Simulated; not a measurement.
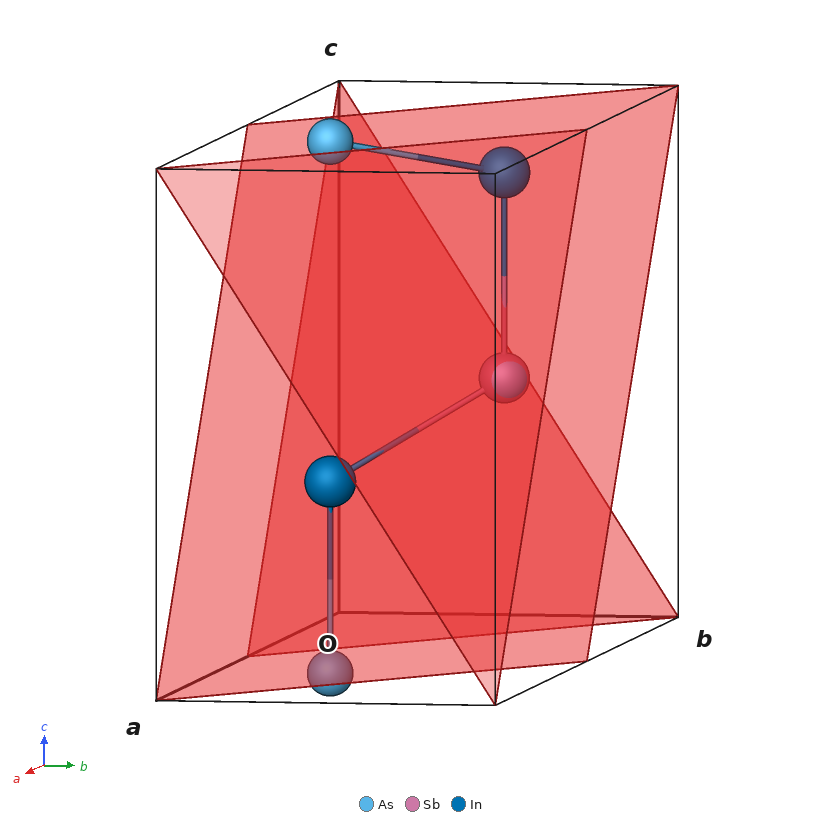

Every member of one family of equally spaced planes, hx + ky + lz = a whole number, that cuts the unit cell is shaded (one member passes through the origin O, touching the cell only at an edge or corner). Crystal: In2SbAs, the input geometry of an electronic-structure calculation (not necessarily at equilibrium); the starting structure was generated, so it need not be a known form of this composition. The drawing is computed from the coordinates (standard cell, symmetry found to 0.002 Å).

a = 4.470 Å, b = 4.470 Å, c = 7.360 Å, α = 90.00°, β = 90.00°, γ = 120.00°.

Question: Index the planes.

Answer: (2 1 1), in four indices (2 1 −3 1); the opposite sign names the same planes. The member next to the origin meets the axes a at 1/2, b at 1, c at 1.

Question: What is the spacing?

Answer: d = 1.435 Å.

Question: Which atoms of the cell lie in these planes (within 0.03 Å)?

Answer: No atom.

Time and hardware: the PBE dynamics run behind this (16 atoms in its input) took 4.2 min on 4 threads of Intel Xeon Platinum 8375C (Ice Lake). The host was shared, so the time is rough. The program was a development build.
